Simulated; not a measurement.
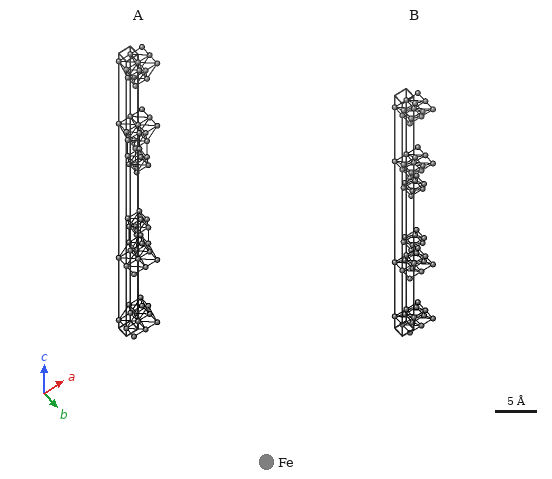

Two geometries of a crystal of Fe (built on the C_166 type) (coarse preliminary run), drawn at one scale. One is the start of a relaxation, the other its converged end. Style: ball-and-stick. Shown: the conventional cell (3 times the calculation's cell), repeated 2 × 2 × 1 with one cell outlined, from a free direction. Lengths and directions refer to the drawn axes.

The calculation used DFT PBE, scalar-relativistic, plane waves, PAW. (plane-wave cutoff 420 eV; k-point mesh 9 × 9 × 9; occupations gaussian; smearing width 0.1 eV; no spin polarisation; cell and atoms relaxed; force threshold 0.04 eV/Å; at most 70 steps)

Question: Which one is relaxed?

Answer: Structure A is the relaxed one. Case: C type (R-3m, No. 166). After 21 accepted moves (24 points after the start) the energy has fallen by 17371 meV per atom. The largest force component goes from 1.3 to 0.0037 eV/Å. Pressure: 455.05 GPa at the start and 0.03 GPa at the end. The line search rejected the trial step at point 15 of the run, counted from 0. At 2 points the geometry stayed and the basis and grid were re-selected for the new cell (energy shift of 51.2 meV per atom at most each time). The largest moves relative to the cell, 1.05 Å, are those of Fe atoms. The volume changes by +20.2 %, with a = b 2.404 → 2.424 Å (+0.8 %), c 32.689 → 38.637 Å (+18.2 %). Some distances before and after: Fe–Fe 3.269 → 2.233 Å, Fe–Fe 1.388 → 2.343 Å, Fe–Fe 2.404 → 2.424 Å. New near contacts form: Fe–Fe (3.27 → 2.23 Å). The space group stays R-3m (No. 166).

The PBE cell relaxation behind this (4 atoms in its input) took 38 s of wall time on 4 threads (processor not recorded). The program was a development build.
